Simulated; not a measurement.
# C$_{3}$N$_{4}$: what the fields show

```
C N
1.0
     6.41528    0.00000    0.00000
    -3.20764    5.55579    0.00000
     0.00000    0.00000    2.41133
C N
6 8
Direct
  0.22678 0.82157 0.75000
  0.40520 0.22678 0.25000
  0.82157 0.59480 0.25000
  0.17843 0.40520 0.75000
  0.59480 0.77322 0.75000
  0.77322 0.17843 0.25000
  0.33333 0.66667 0.75000
  0.66667 0.33333 0.25000
  0.96661 0.67000 0.75000
  0.29661 0.96661 0.25000
  0.67000 0.70339 0.25000
  0.33000 0.29661 0.75000
  0.03339 0.33000 0.25000
  0.70339 0.03339 0.75000
```

Space group P6₃/m; a cell that goes back to a database of computed crystals (as listed there, or changed since), not necessarily the ambient phase; started from the beta-nitride host prototype, which need not be the ambient phase.

The calculation used DFT, r2SCAN, plane waves, PAW.

The density is the valence pseudo-density of a PAW calculation; it isn't the true density close to the nuclei.

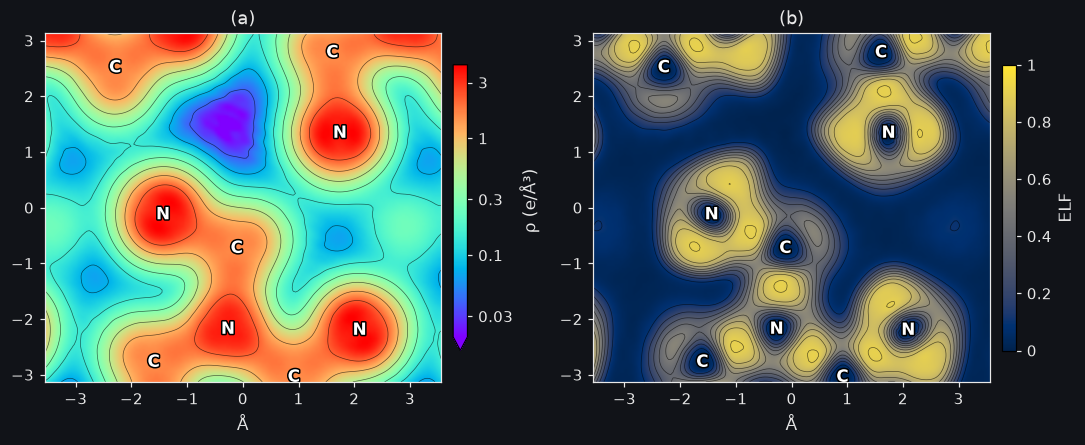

Figure 1. (a) valence electron density; (b) ELF on the (001) plane of the conventional cell.

What do the fields say about this system?

Answer. The plane passes through C and N nuclei. C–N (1.46 Å): ρ is about 2 e/Å³ halfway; the ELF peaks at about 0.90 between the atoms; a shared electron pair. Between the atoms the lowest density in this plane is 0.01 e/Å³. The ELF also peaks beside N, away from the bonds: lone-pair regions.

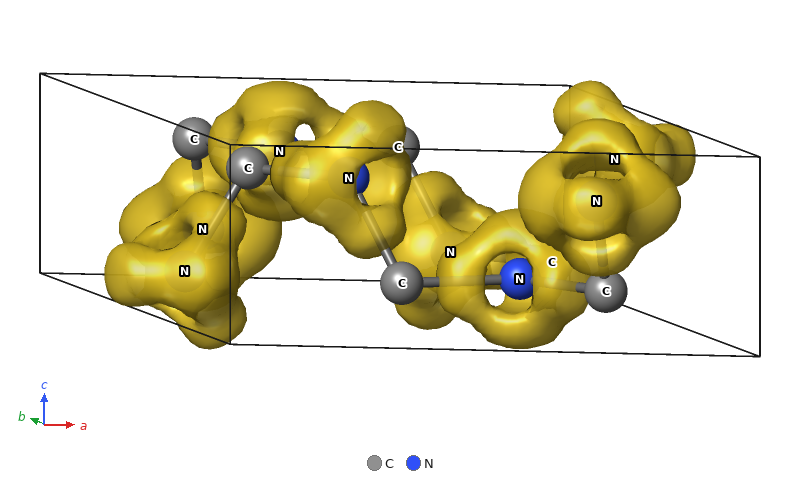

Figure 2. Isosurface of the ELF at 0.75 (yellow), seen slightly off an axis. Only the valence region is drawn (cores and ρ < 0.01 e/Å³ removed). Sticks mark near contacts.

Describe the localisation domains.

Answer. At this value the surface marks out eight regions on N in which the atom's valence shell and bonds are merged, counted in one cell of 14 atoms. Any copies at cell faces, edges or corners count once. Along the contacts the grid gives the following. C–N (1.45 Å): the ELF peaks at about 0.90 between the atoms, as expected for a covalent bond.

Does the calculation make it a metal, or give it a gap?

Answer. It is gapped, with a Kohn–Sham gap of 3.8 eV on the k-point mesh, an upper bound to the gap of this method.

Timing: the r2SCAN single point behind this (14 atoms in its input) took 7 s on one NVIDIA H100 GPU, with 2 threads of AMD EPYC 7R13 (Zen 3). The machine was shared, so the time is rough. The program was a development build.
